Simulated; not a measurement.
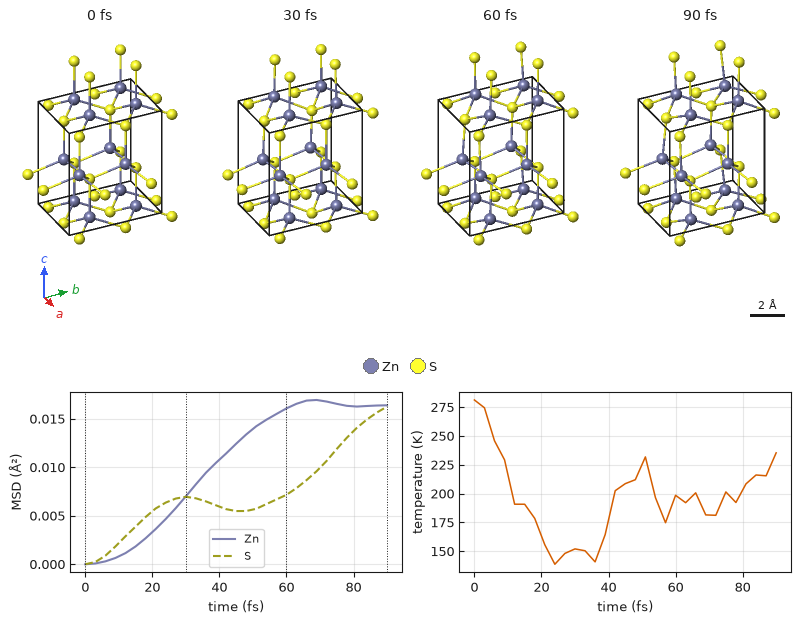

A Born-Oppenheimer molecular dynamics run of a 16-atom cell of ZnS (built on the wurtzite type), 90 fs long. Frames and the history of the run. The picture is a ball-and-stick view of the simulation cell, seen slightly off an axis. Bonds to atoms that aren't drawn are left out.

Method: DFT, PBE, plane waves, PAW. Settings: plane-wave cutoff 420 eV; k-point mesh 3 × 3 × 2; Fermi-Dirac smearing 0.026 eV; Langevin thermostat and barostat (NPT); set temperature 300 K; time step 3 fs.

### What do the frames and curves show?

Root-mean-square distances from the starting positions over the second half, with the common drift of all atoms taken out: Zn 0.13 Å, S 0.10 Å. The run lasts only 90 fs, too short to tell vibration from diffusion. Over the second half the temperature averages 203 K (spread ±17 K). That is still far from the set 300 K: the thermostat hasn't settled it within this run. The potential energy still changes at the end, so equilibrium isn't shown. The potential energy in the second half lies on average 23.1 meV per atom above the first frame. The mean pressure there is −1.4 GPa. The volume ends +7.1 % from the start.

Run time: a run of the PBE dynamics calculation behind this (16 atoms in its input) took 6.8 min on 4 threads of Arm Neoverse N1, with a peak memory of 1.2 GiB. The command was `dft run input.yaml --threads 4 --pin off --max-ram 3686MiB --backend cpu --events-out ev --progress --plain --runs-dir out`. The host was shared with other jobs. The program was a development build.
